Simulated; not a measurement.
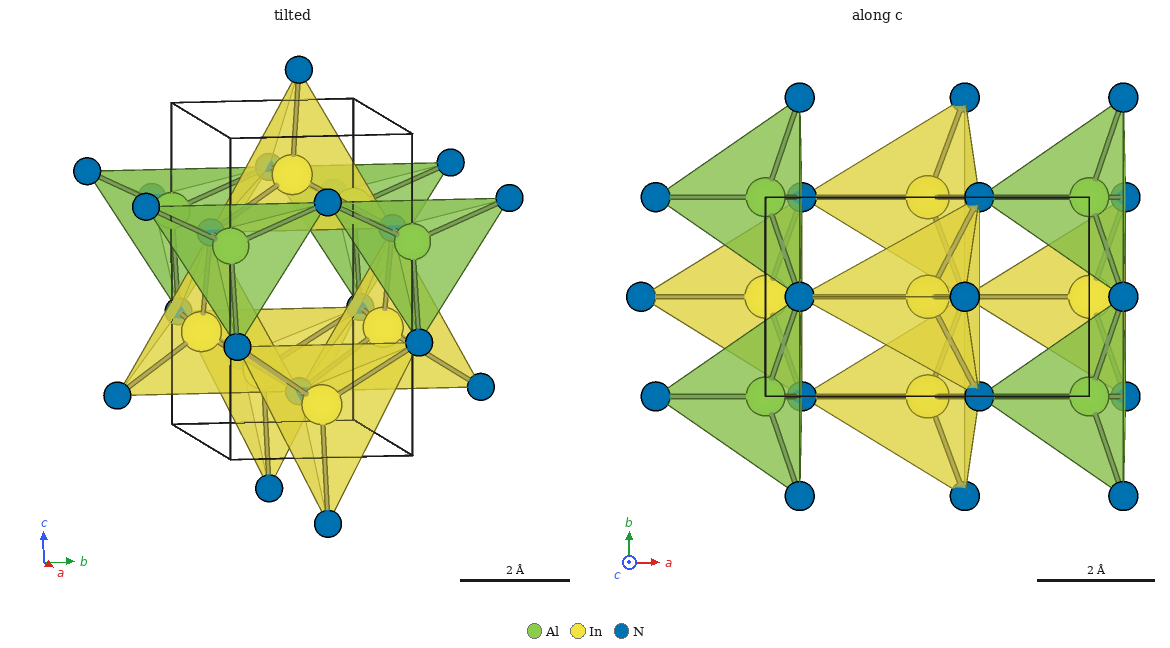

View slightly off an axis and along the c axis, drawn as a polyhedral model. The frame is the conventional unit cell; atoms at its boundary are shown with their periodic copies. Some atoms of the next cells are drawn as well.

AlIn3N4, space group Pm (No. 6), a = 5.55 Å, b = 3.42 Å, c = 5.97 Å, α = 90.00°, β = 90.23°, γ = 90.00°.

Computational set-up: unnamed code, difference of finished runs, DFT, HSE06, plane waves, PAW, a cutoff energy of 420 eV.

**What does the calculation say: metal or gapped?**

A semiconductor at this level, with a gap of 1.42 eV.

The starting point was a structure type filled with these elements by a generator (whether the compound takes this form wasn't checked). Earlier steps of the study, as a rule a relaxation of our own, may have changed the cell and positions, so they can lie some per cent off the listed ones. A calculation with the program used it as input.
